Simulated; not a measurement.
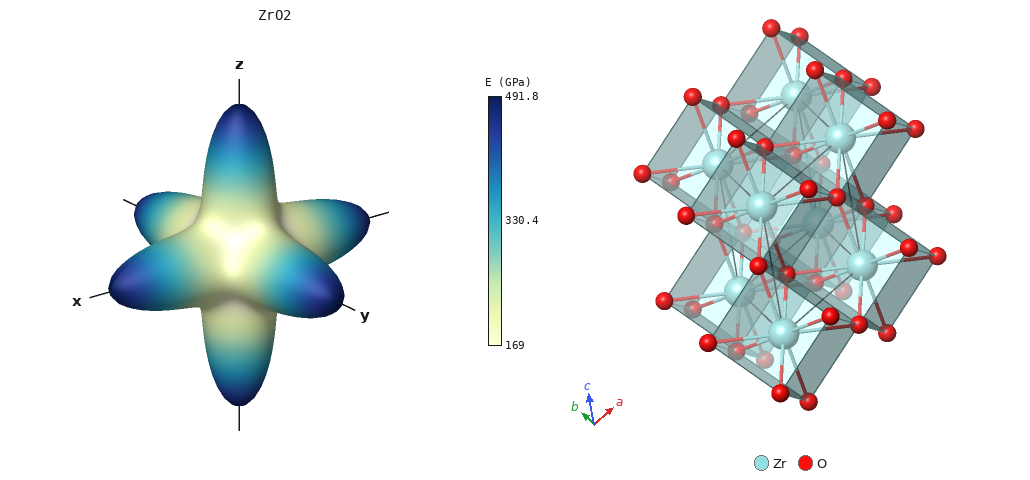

The plot gives the computed Young's modulus as a surface whose radius and colour give its value in each direction for ZrO₂, space group Fm-3m (No. 225) (cell built by us, not taken from a database). The cell is drawn beside the plot.

Structure:
```
CELL_PARAMETERS angstrom
0.00000 2.55792 2.55792
2.55792 0.00000 2.55792
2.55792 2.55792 0.00000
ATOMIC_POSITIONS crystal
Zr 0.00000 0.00000 0.00000
O 0.75000 0.75000 0.75000
O 0.25000 0.25000 0.25000
```

How it was computed, with an electronic-structure code: elastic stress-strain coefficients at zero temperature from small strains of the given cell, Voigt order xx yy zz yz xz xy, Cartesian axes of the cell vectors; plane waves with PAW datasets, Γ-centred k mesh. Level: PBE, no spin polarisation.

wave cutoff 420 eV; k mesh 8×8×8; occupations fixed; ions relaxed; strain amplitude 0.002.

Q: Between which limits does E lie over all directions?

A: Over all directions E runs from 169 to 492 GPa, a ratio of 2.9, a strong anisotropy.

Q: What is E along the Cartesian axes and along their diagonal?

A: E is 492 GPa along x, y and z alike, and 169 GPa along the body diagonal x + y + z.

The computed values:

Stiffness matrix C (GPa), Voigt order:
|  | xx | yy | zz | yz | xz | xy |
| --- | --- | --- | --- | --- | --- | --- |
| xx | 520.7 | 94.2 | 94.2 | 0.0 | 0.0 | 0.0 |
| yy | 94.2 | 520.7 | 94.2 | 0.0 | 0.0 | 0.0 |
| zz | 94.2 | 94.2 | 520.7 | 0.0 | 0.0 | 0.0 |
| yz | 0.0 | 0.0 | 0.0 | 61.2 | 0.0 | 0.0 |
| xz | 0.0 | 0.0 | 0.0 | 0.0 | 61.2 | 0.0 |
| xy | 0.0 | 0.0 | 0.0 | 0.0 | 0.0 | 61.2 |

The PBE elastic-constant run behind this (3 atoms in its input) needed 23 s of wall time on one thread of Arm Neoverse V1, with a peak memory of 0.35 GiB. The command was `dft run input.yaml --threads 1 --pin off --max-ram 2560MiB --backend cpu --events-out ev --progress --plain --runs-dir out`. The host was shared, so the time is rough. The program was a development build.
